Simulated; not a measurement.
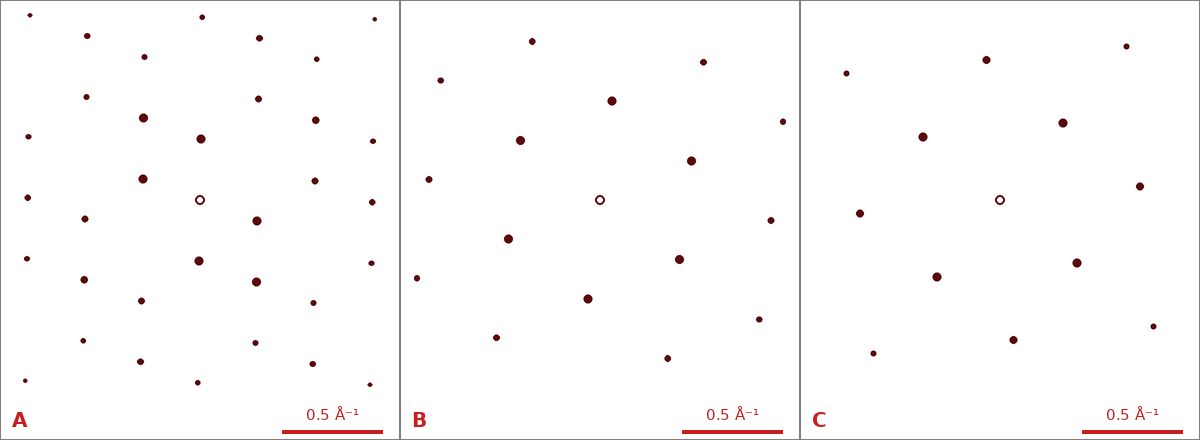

Computed electron diffraction patterns, 120 kV, single scattering only, B = 0.5 Å².

All three come from Zn, space group Fd-3m (No. 227), a = 5.687 Å. Structure: the end point of a relaxation with DFT, r2SCAN, plane waves (500 eV) with PAW, scalar-relativistic; the starting structure was generated, so it need not be a known form of this composition.

```cif
data_structure
_symmetry_space_group_name_H-M 'Fd-3m:1'
_symmetry_Int_Tables_number 227
_cell_length_a 5.6868
_cell_length_b 5.6868
_cell_length_c 5.6868
_cell_angle_alpha 90.000
_cell_angle_beta 90.000
_cell_angle_gamma 90.000
_cell_volume 183.91
loop_
_atom_site_label
_atom_site_type_symbol
_atom_site_symmetry_multiplicity
_atom_site_Wyckoff_symbol
_atom_site_fract_x
_atom_site_fract_y
_atom_site_fract_z
_atom_site_occupancy
Zn1 Zn 8 b 0.25000 0.25000 0.75000 1
```

Q: Assign the zone axes [001], [110], [111] to A, B and C.

A: A is [110]: centred rectangular net of -1 1 -1 at d = 3.28 Å and -1 1 1 at d = 3.28 Å, at 70.5°. B is [111]: hexagonal net of -2 2 0 at d = 2.01 Å and -2 0 2 at d = 2.01 Å, at 60.0°. C is [001]: square net of 2 -2 0 at d = 2.01 Å and 2 2 0 at d = 2.01 Å, at 90.0°.

Cost: the r2SCAN relaxation behind this (2 atoms in its input) took 39 s of wall time on one thread of Intel Xeon Platinum 8259CL (Skylake/Cascade Lake). Command: `dft run input.yaml --threads 1 --pin off --max-ram 3584MiB --backend cpu --events-out ev --progress --plain --runs-dir out`. The host was shared, so the time is rough. The program was a development build.
